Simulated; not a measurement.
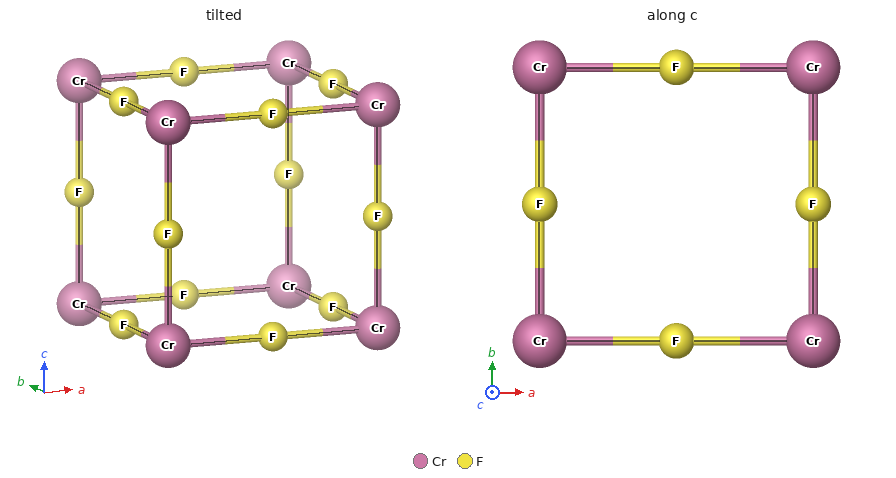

View slightly off an axis and along the c axis, drawn as a ball-and-stick model. The edges of the conventional unit cell are marked.

CrF₃, ReO₃ type, space group Pm-3m (No. 221), a = 3.859 Å, b = 3.859 Å, c = 3.859 Å, α = 90.00°, β = 90.00°, γ = 90.00°. Starting structure: a structure type filled with these elements by a generator (whether the compound takes this form wasn't checked). Earlier steps of the study, as a rule a relaxation of our own, may have changed the cell and positions, so they can lie some per cent off the listed ones. It went into a calculation with the program.

This one geometry was computed with an electronic-structure code (DFT, plane waves, PAW) at five levels of theory: PBE+U with spin-orbit coupling (U_eff = 3.70 eV on Cr d), PBE+U (U_eff = 5.00 eV on Cr d), PBE+U (U_eff = 3.00 eV on Cr d), PBE+U (U_eff = 1.00 eV on Cr d) and PBE+U (U_eff = 3.70 eV on Cr d).

> Which level gives the highest pressure at this volume, and what does that say about its equilibrium volume?

Highest: PBE+U (U_eff = 5.00 eV on Cr d) (0.7 GPa), which points to the largest equilibrium volume. Lowest, with the smallest volume: PBE+U (U_eff = 1.00 eV on Cr d) (-1.7 GPa). Levels within 0.5 GPa of each other can't be told apart.

> How does the band gap change with the level of theory?

PBE+U (U_eff = 1.00 eV on Cr d): a gap of 1.99 eV on the k-mesh; PBE+U (U_eff = 3.00 eV on Cr d): a gap of 2.90 eV on the k-mesh; PBE+U with spin-orbit coupling (U_eff = 3.70 eV on Cr d): a gap of 3.15 eV on the k-mesh; PBE+U (U_eff = 3.70 eV on Cr d): a gap of 3.17 eV, indirect; PBE+U (U_eff = 5.00 eV on Cr d): a gap of 3.59 eV on the k-mesh.

> Collect the results in a table.

| level | cutoff (eV) | k-mesh of the run's cell | gap (eV) | pressure (GPa) | absolute moment (μB/atom) |
| --- | --- | --- | --- | --- | --- |
| PBE+U with spin-orbit coupling (U_eff = 3.70 eV on Cr d) | 420 | 6×6×3 | 3.15 | 0.0 | 0.76 |
| PBE+U (U_eff = 5.00 eV on Cr d) | 420 | 6×6×3 | 3.59 | 0.7 | 0.76 |
| PBE+U (U_eff = 3.00 eV on Cr d) | 420 | 6×6×3 | 2.90 | -0.5 | 0.75 |
| PBE+U (U_eff = 1.00 eV on Cr d) | 420 | 6×6×3 | 1.99 | -1.7 | 0.74 |
| PBE+U (U_eff = 3.70 eV on Cr d) | 420 | 6×6×3 | 3.17 | 0.0 | 0.76 |

Gaps are taken on the k-mesh, the band path or extra points of each run.

Run times: 5 timed runs behind this (inputs of 8 atoms) needed 3.2 to 56 s of wall time each (median 4 s), on 2 threads of Intel Xeon Platinum 8375C (Ice Lake). Launch command: `dft run input.yaml --threads 2 --pin off --max-ram 2662MiB --backend cpu --events-out ev --progress --plain --runs-dir out`. The hosts were shared, so the times are rough. The program was a development build.
